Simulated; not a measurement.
System: ZnCd₃S₄, space group P3m1 (No. 156) (cell built by us, not taken from a database).

Input of the run:
```
crystal:
  lattice:
    - [4.0999755066, 2.89e-08, 0.0]
    - [-2.0499877783, 3.5506829291, 0.0]
    - [0.0, 0.0, 13.484202913]
  atoms:
    - { symbol: Zn, position: [0.3333333333, 0.6666666667, 0.5023885147] }
    - { symbol: Cd, position: [0.3333333333, 0.6666666667, 0.0034316685] }
    - { symbol: Cd, position: [0.6666666667, 0.3333333333, 0.2619880876] }
    - { symbol: Cd, position: [0.6666666667, 0.3333333333, 0.7451090549] }
    - { symbol: S, position: [0.3333333333, 0.6666666667, 0.192994807] }
    - { symbol: S, position: [0.3333333333, 0.6666666667, 0.6771153436] }
    - { symbol: S, position: [0.6666666667, 0.3333333333, 0.4522590686] }
    - { symbol: S, position: [0.6666666667, 0.3333333333, 0.934713455] }
basis:
  ecutwfc: 420
kpoints:
  mp_grid: { grid: [12, 12, 2] }
hamiltonian:
  xc: pbe
scf:
  occupations: { method: fixed }
output:
  eigenvalues: true
phonons:
  method: dfpt
  dielectric: true
  rigid_motions: translations
  eigenvectors: true
  qmesh: [2, 2, 1]
  temperatures: { t_max: 1000, t_step: 100 }
  qpath:
    path:
      - [[0.0, 0.0, 0.0], [0.5, 0.0, 0.0], [0.33333333, 0.33333333, 0.0], [0.0, 0.0, 0.0], [0.0, 0.0, 0.5], [0.5, 0.0, 0.5], [0.33333333, 0.33333333, 0.5], [0.0, 0.0, 0.5]]
      - [[0.5, 0.0, 0.5], [0.5, 0.0, 0.0]]
      - [[0.33333333, 0.33333333, 0.5], [0.33333333, 0.33333333, 0.0]]
    npoints: 8
```

Command:
```bash
dft run input.yaml --threads 4 --pin off --max-ram 8192MiB --backend cpu --events-out ev --progress --plain --runs-dir out
```

Method: harmonic phonon frequencies at the irreducible points of a q mesh with atoms at rest in the given cell, q in fractions of the reciprocal cell vectors, no long-range term at q = 0, imaginary frequencies are negative, the first points where there are many; plane waves with PAW datasets. Level: PBE, no spin polarisation.

- wave cutoff: 420 eV
- k mesh: 12×12×2
- occupations: fixed
- pressure: 0 GPa
- phonon method: linear response
- q mesh: 2×2×1

Predict the phonon frequencies at several wave vectors (in fractions of the reciprocal vectors of the given cell).

No frequency is imaginary, so the structure is stable to these displacements at the wave vectors computed. The highest mode among the wave vectors computed lies at 307.5 cm⁻¹, at (0 0 0) (at the zone centre itself the field of polar modes is left out).

```json
{"at": "(0 0 0)", "frequency (cm⁻¹)": "0.0"}
{"at": "(0 0 0)", "frequency (cm⁻¹)": "0.0"}
{"at": "(0 0 0)", "frequency (cm⁻¹)": "0.0"}
{"at": "(0 0 0)", "frequency (cm⁻¹)": "35.9"}
{"at": "(0 0 0)", "frequency (cm⁻¹)": "35.9"}
{"at": "(0 0 0)", "frequency (cm⁻¹)": "37.1"}
{"at": "(0 0 0)", "frequency (cm⁻¹)": "37.1"}
{"at": "(0 0 0)", "frequency (cm⁻¹)": "53.6"}
{"at": "(0 0 0)", "frequency (cm⁻¹)": "53.6"}
{"at": "(0 0 0)", "frequency (cm⁻¹)": "99.9"}
{"at": "(0 0 0)", "frequency (cm⁻¹)": "107.8"}
{"at": "(0 0 0)", "frequency (cm⁻¹)": "147.3"}
{"at": "(0 0 0)", "frequency (cm⁻¹)": "199.4"}
{"at": "(0 0 0)", "frequency (cm⁻¹)": "199.4"}
{"at": "(0 0 0)", "frequency (cm⁻¹)": "229.3"}
{"at": "(0 0 0)", "frequency (cm⁻¹)": "230.6"}
{"at": "(0 0 0)", "frequency (cm⁻¹)": "230.6"}
{"at": "(0 0 0)", "frequency (cm⁻¹)": "235.8"}
{"at": "(0 0 0)", "frequency (cm⁻¹)": "235.8"}
{"at": "(0 0 0)", "frequency (cm⁻¹)": "242.1"}
{"at": "(0 0 0)", "frequency (cm⁻¹)": "242.1"}
{"at": "(0 0 0)", "frequency (cm⁻¹)": "287.2"}
{"at": "(0 0 0)", "frequency (cm⁻¹)": "289.5"}
{"at": "(0 0 0)", "frequency (cm⁻¹)": "307.5"}
{"at": "(0 -0.5 0)", "frequency (cm⁻¹)": "42.5"}
{"at": "(0 -0.5 0)", "frequency (cm⁻¹)": "50.5"}
{"at": "(0 -0.5 0)", "frequency (cm⁻¹)": "50.6"}
{"at": "(0 -0.5 0)", "frequency (cm⁻¹)": "51.0"}
{"at": "(0 -0.5 0)", "frequency (cm⁻¹)": "54.0"}
{"at": "(0 -0.5 0)", "frequency (cm⁻¹)": "66.3"}
{"at": "(0 -0.5 0)", "frequency (cm⁻¹)": "77.3"}
{"at": "(0 -0.5 0)", "frequency (cm⁻¹)": "83.4"}
{"at": "(0 -0.5 0)", "frequency (cm⁻¹)": "127.6"}
{"at": "(0 -0.5 0)", "frequency (cm⁻¹)": "136.6"}
{"at": "(0 -0.5 0)", "frequency (cm⁻¹)": "150.8"}
{"at": "(0 -0.5 0)", "frequency (cm⁻¹)": "157.7"}
{"at": "(0 -0.5 0)", "frequency (cm⁻¹)": "210.7"}
{"at": "(0 -0.5 0)", "frequency (cm⁻¹)": "244.2"}
{"at": "(0 -0.5 0)", "frequency (cm⁻¹)": "250.2"}
{"at": "(0 -0.5 0)", "frequency (cm⁻¹)": "251.6"}
{"at": "(0 -0.5 0)", "frequency (cm⁻¹)": "257.4"}
{"at": "(0 -0.5 0)", "frequency (cm⁻¹)": "258.0"}
{"at": "(0 -0.5 0)", "frequency (cm⁻¹)": "264.6"}
{"at": "(0 -0.5 0)", "frequency (cm⁻¹)": "267.6"}
{"at": "(0 -0.5 0)", "frequency (cm⁻¹)": "278.0"}
{"at": "(0 -0.5 0)", "frequency (cm⁻¹)": "285.8"}
{"at": "(0 -0.5 0)", "frequency (cm⁻¹)": "288.8"}
{"at": "(0 -0.5 0)", "frequency (cm⁻¹)": "296.3"}
```

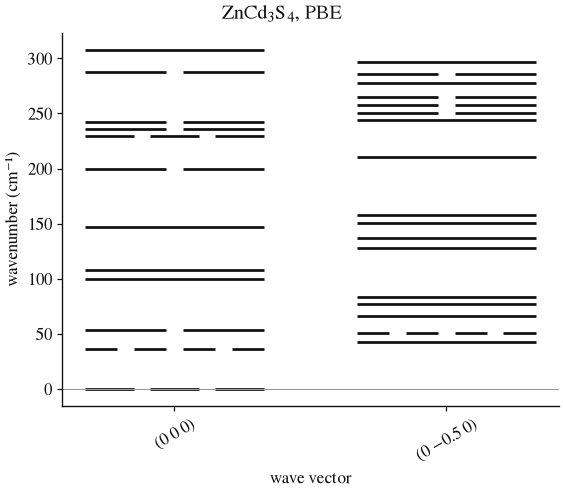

Imaginary frequencies are drawn as negative.

Keep in mind: response not fully shown to be converged on the k mesh.

A run of the PBE phonon calculation behind this took 29 min of wall time on 4 threads of Arm Neoverse V2, with a peak memory of 3.7 GiB. The host was shared with other jobs. The program was a development build.
